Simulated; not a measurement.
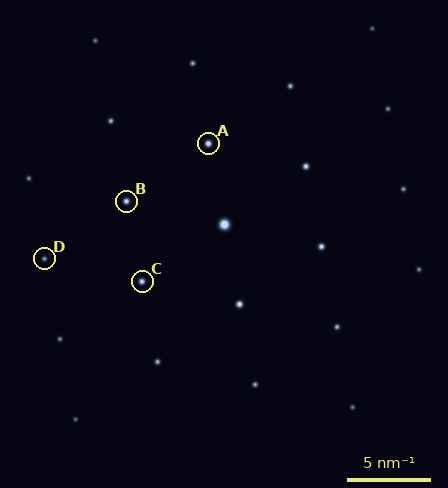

Kinematic zone-axis pattern, calculated for 100 keV electrons with B = 0.5 Å². The zone axis points towards the electron source and the pattern is seen from the source side.

The sample is Yb, space group Im-3m (No. 229), a = 4.06 Å. Structure: the input geometry of an electronic-structure calculation (not necessarily at equilibrium); the starting structure was generated, so it need not be a known form of this composition.

Spot A is indexed 0 0 -2 and spot B -1 2 -1.

Question: What are the indices of the remaining marked spots?

Answer: C = −A + B = -1 2 1 (d = 1.656 Å). D = −A + 2B = -2 4 0 (d = 0.907 Å).

Question: Give [uvw].

Answer: The cross product of A and B is parallel to [210]; every spot obeys hu + kv + lw = 0.

Question: What are the spacings of A and B and the angle between them?

Answer: d(A) = 2.029 Å, d(B) = 1.656 Å, and the angle is 65.9°.

Run time: the PBE single point with spin-orbit coupling behind this took 22 s of wall time on 4 threads (processor not recorded). The program was a development build.
